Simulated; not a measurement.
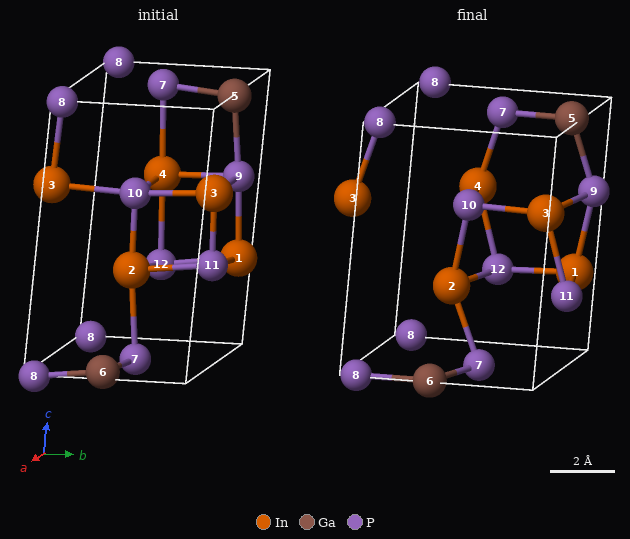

The structure of crystalline In2GaP3 (a generated structure, set up in P1) (coarse preliminary run) before (left) and after (right) a relaxation, at one scale.

A ball-and-stick model of the cell of the calculation, seen slightly off an axis.

Computed with DFT PBE, scalar-relativistic, plane waves, PAW. Set-up: plane-wave cutoff 420 eV; k-point mesh 4 × 4 × 4; occupations gaussian; smearing width 0.2 eV; no spin polarisation; cell and atoms relaxed; force threshold 0.025 eV/Å; at most 60 steps.

Q: What changed between the two?

A: The run was cut off at its time limit before it had confirmed the relaxation, so the last structure need not be the relaxed one. After 6 geometry steps the energy has fallen by 197 meV per atom. Largest force component: 2.4 eV/Å at the start, 0.16 eV/Å at the end. Pressure: 7.68 GPa at the start and 0.60 GPa at the end. The atom that moves furthest relative to the cell is P11 (0.61 Å along [0 1 −1]). By element the largest moves are P 0.61 Å, In 0.47 Å, Ga 0.28 Å. Cell: a 5.315 → 5.318 Å (0.0 %), b 5.388 → 6.426 Å (+19.3 %), c 8.677 → 8.005 Å (−7.8 %), α 88.2° → 90.5°, β 107.8° → 109.6°, γ 90.9° → 89.9°. Volume +8.9 %. Near-neighbour distances that change, for instance: In4–P9 2.566 → 3.871 Å, In2–P11 2.674 → 3.852 Å, In3–P10 2.730 → 3.854 Å, In1–P12 2.781 → 3.862 Å. New bonds form: Ga5–P11 (3.35 → 2.48 Å), Ga6–P10 (3.09 → 2.48 Å). Bonds break: In1–P12 (2.78 → 3.86 Å), In2–P11 (2.67 → 3.85 Å), In3–P10 (2.73 → 3.85 Å), In4–P9 (2.57 → 3.87 Å). Among the angles between lasting bonds that change: In2–P7–In4 174.8° → 139.4°, P7–In4–P12 179.6° → 146.3°, P8–In3–P11 174.9° → 146.2°. The space group stays P1 (No. 1).

Run time: the PBE cell relaxation behind this (12 atoms in its input) was stopped at its time limit after 9.7 min of wall time on one thread of Arm Neoverse V2, with a peak memory of 0.71 GiB. The command was `dft run input.yaml --threads 1 --pin off --max-ram 2560MiB --backend cpu --events-out ev --progress --plain --runs-dir out`. The host was shared, and the program was a development build.
